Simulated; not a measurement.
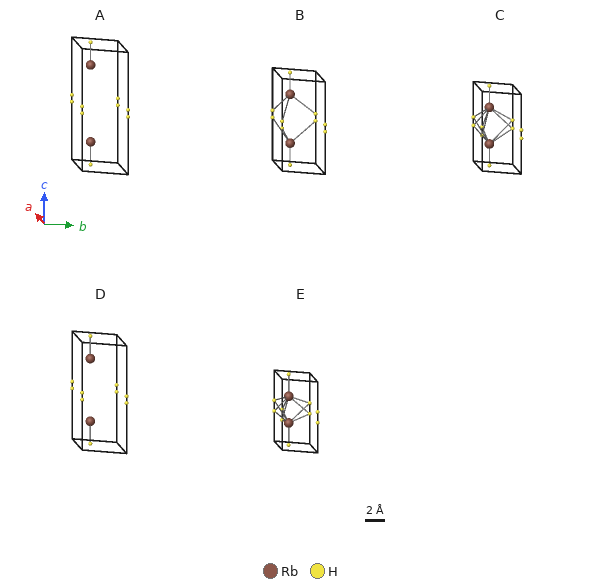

5 geometries from one relaxation of solid Rb₂H₃ (a generated structure, set up in P-6m2) (coarse preliminary run), in shuffled order. A ball-and-stick model of the cell of the calculation, seen from a free direction.

Theory: DFT PBE, scalar-relativistic, plane waves, PAW. Set-up: plane-wave cutoff 420 eV; k-point mesh 6 × 6 × 2; occupations gaussian; smearing width 0.1 eV; no spin polarisation; cell and atoms relaxed; force threshold 0.04 eV/Å; at most 70 steps.

> Order the frames from highest to lowest energy.

E, C, B, D, A. They are steps 0, 5, 9, 16, 26, at +2.343 eV per cell of the calculation, +0.816 eV per cell of the calculation, +0.369 eV per cell of the calculation, +61.0 meV per cell of the calculation relative to the last. Over 21 accepted moves (26 points after the start) the energy falls by 2.343 eV per cell of the calculation. Largest force component: 2.1 eV/Å at the start, 0.015 eV/Å at the end. The pressure goes from 7.30 to 0.01 GPa. The line search rejected the trial steps at points 3, 24 of the run, counted from 0. The SCF was repeated 3 times at an unchanged geometry on a basis and grid sized afresh for the cell, which shifted the energy by 0.185 eV per cell of the calculation at most. The largest moves relative to the cell, 1.69 Å, are those of Rb atoms. By element the largest moves are Rb 1.69 Å, H 0.63 Å. Cell: a = b 3.967 → 5.136 Å (+29.5 %), c 7.778 → 13.424 Å (+72.6 %). Volume +189.2 %. Among the contacts that change: Rb–Rb 2.930 → 8.436 Å, H–Rb 2.453 → 4.852 Å, H–Rb 3.075 → 5.469 Å, H–H 1.173 → 0.755 Å. New near contacts form: H–H (1.17 → 0.75 Å). Near contacts open: H–Rb (2.45 → 4.85 Å). The space group stays P-6m2 (No. 187).

Limits of the set-up: the k-point mesh may be coarse for a cell with partly filled bands.

Timing: the PBE cell relaxation behind this (5 atoms in its input) took 33 s of wall time on one thread of AMD EPYC 9R45 (Zen 5), with a peak memory of 0.5 GiB. The command was `dft run input.yaml --threads 1 --pin off --max-ram 2048MiB --backend cpu --events-out ev --progress --plain --runs-dir out`. The host was shared with other jobs. The program was a development build.
